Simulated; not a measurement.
AlGa₃N₄

The calculation's input:

```
crystal:
  lattice:
    - [-2.232954127, 2.232954127, 4.4640314328]
    - [2.232954127, -2.232954127, 4.4640314328]
    - [2.232954127, 2.232954127, -4.4640314328]
  atoms:
    - { symbol: Al, position: [0.0, 0.0, 0.0] }
    - { symbol: "N", position: [0.3662030331, 0.3662030331, 0.4877250377] }
    - { symbol: Ga, position: [0.75, 0.25, 0.5] }
    - { symbol: "N", position: [0.1215220045, 0.6337969669, 0.0] }
    - { symbol: Ga, position: [0.5, 0.5, 0.0] }
    - { symbol: "N", position: [0.8784779955, 0.8784779955, 0.5122749623] }
    - { symbol: Ga, position: [0.25, 0.75, 0.5] }
    - { symbol: "N", position: [0.6337969669, 0.1215220045, 0.0] }
kpoints:
  mp_grid: { grid: [8, 8, 8] }
  band_path:
    path:
      - [[0.0, 0.0, 0.0], [1.586939978725e-17, -1.586939978725e-17, 0.5], [0.25, 0.25, 0.25], [-2.403720986035e-17, 0.5, 2.403720986035e-17], [0.0, 0.0, 0.0], [0.5, 0.5, -0.5], [0.3125525650368, 0.6874474349632, -0.3125525650368]]
      - [[-0.3125525650368, 0.3125525650368, 0.3125525650368], [0.0, 0.0, 0.0]]
      - [[1.586939978725e-17, -1.586939978725e-17, 0.5], [-0.1251051300735, 0.1251051300735, 0.5]]
      - [[0.5, 0.5, -0.1251051300735], [0.5, 0.5, -0.5]]
    npoints: 10
hamiltonian:
  xc: pbe
scf:
  occupations: { method: fermi_dirac, width: 0.02 }
  n_extra_bands: 6
output:
  forces: true
  stress: true
  eigenvalues: true
  write_density: true
  write_potential: true
  elf: true
  volumetric_format: npy
```

Launched as:

```sh
dft run input.yaml --threads 4 --pin off --max-ram 6451MiB --backend cpu --events-out ev --progress --plain --runs-dir out
```

Below, planes, directions and counts refer to the conventional cell (a = 4.47 Å, b = 4.47 Å, c = 8.93 Å, α = 90.00°, β = 90.00°, γ = 90.00°).

Space group I-42m; started from the ordered alloy on zincblende lattice prototype, which need not be the ambient phase; computed pressure about 6 GPa in this cell.

Computed with an electronic-structure code, DFT, PBE, plane waves, PAW.

Core electrons are frozen (PAW), and the valence fields are smoothed inside the atomic spheres.

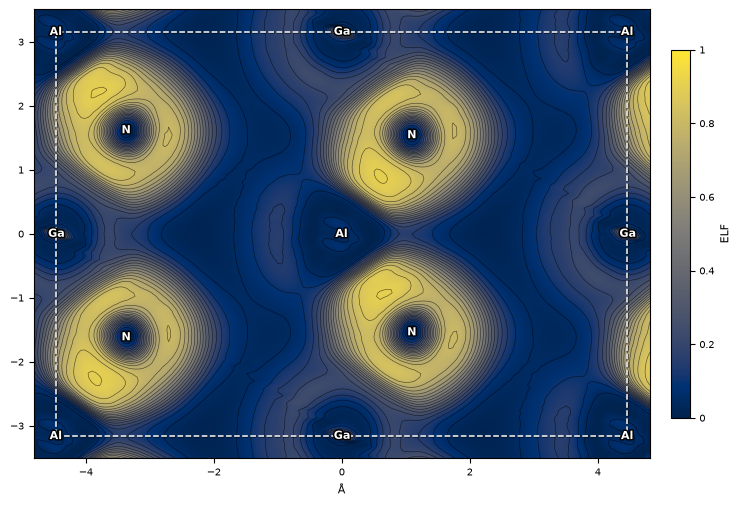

Figure 1. Electron localisation function on the (11̄0) plane of the conventional cell.

> What does the map show?

- The plane passes through Al, N and Ga nuclei.
- Al–N (1.89 Å): the ELF peaks at about 0.90 between the atoms, as expected for a polar covalent bond.
- Ga–N (1.95 Å): the ELF peaks at about 0.85 in the valence shell of N, 0.7 Å from its nucleus, and is about 0.45 at the midpoint.

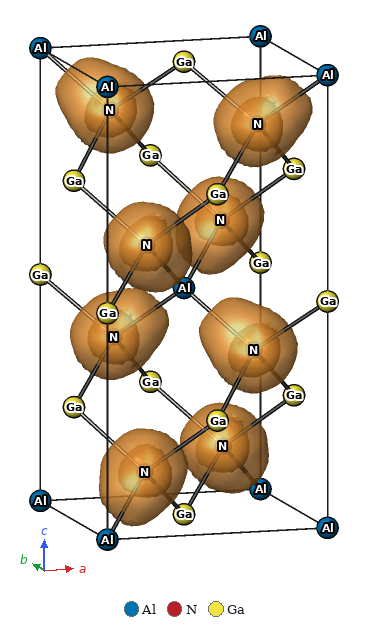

Figure 2. Isosurface of the ELF at 0.75 (orange), seen slightly off an axis. Core shells and regions of very low density are left out. Sticks mark near contacts.

> Where are the electrons localised?

The surface consists of eight regions on N in which the atom's valence shell and bonds are merged, counted in one cell of 16 atoms. Regions shared between cells count once.

> Metal or insulator at this level of theory?

It is gapped, with a Kohn–Sham gap of 2.3 eV on the k-point mesh, an upper bound to the gap of this method.

Run time: the PBE band structure behind this (8 atoms in its input) took 3.4 s (wall time) on 4 threads of AMD EPYC 9R45 (Zen 5), with a peak memory of 0.63 GiB. The host was shared, and the program was a development build.
